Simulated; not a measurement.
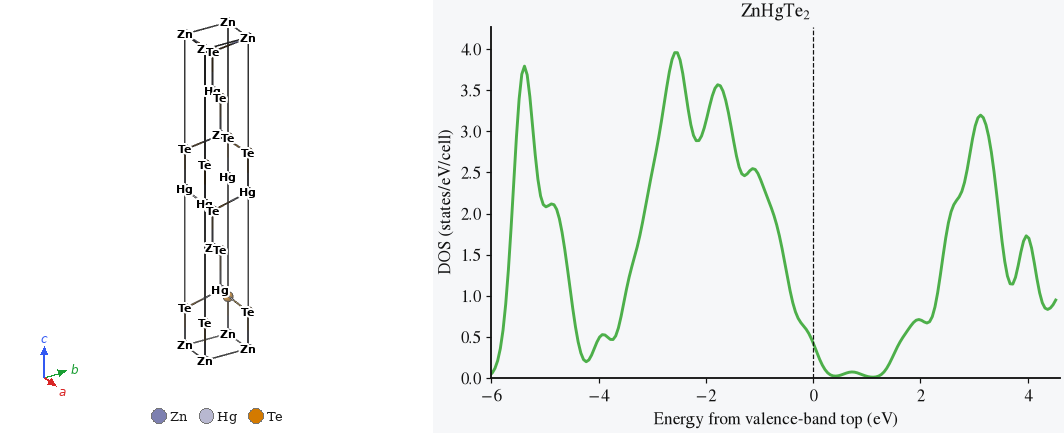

Density of states, beside the structure. Energies are counted from the top of the valence band. The curve is built from the levels of the k mesh with Gaussians 0.4 eV wide, which also blur the band edges.

Structure: ZnHgTe₂, space group R3m (No. 160), 4 atoms in the cell, uniaxial (z) strain +1.2%; a = 7.87 Å, b = 7.87 Å, c = 7.87 Å, α = 33.08°, β = 33.08°, γ = 33.08°.

DFT, HSE06, plane waves, PAW, no spin polarisation, 4×4×4 k mesh, 420 eV cutoff, Fermi-Dirac smearing of 0.02 eV.

Question: Metal or insulator, going by the density of states?

Answer: There is a gap; over the k points computed it is 0.73 eV (direct among those points).

Spin-orbit coupling is left out, which matters for Hg and Te.

Timing: the HSE06 single point behind this (4 atoms in its input) took 98 s (wall time) on 4 threads of Arm Neoverse V2. The host was shared, and the program was a development build.
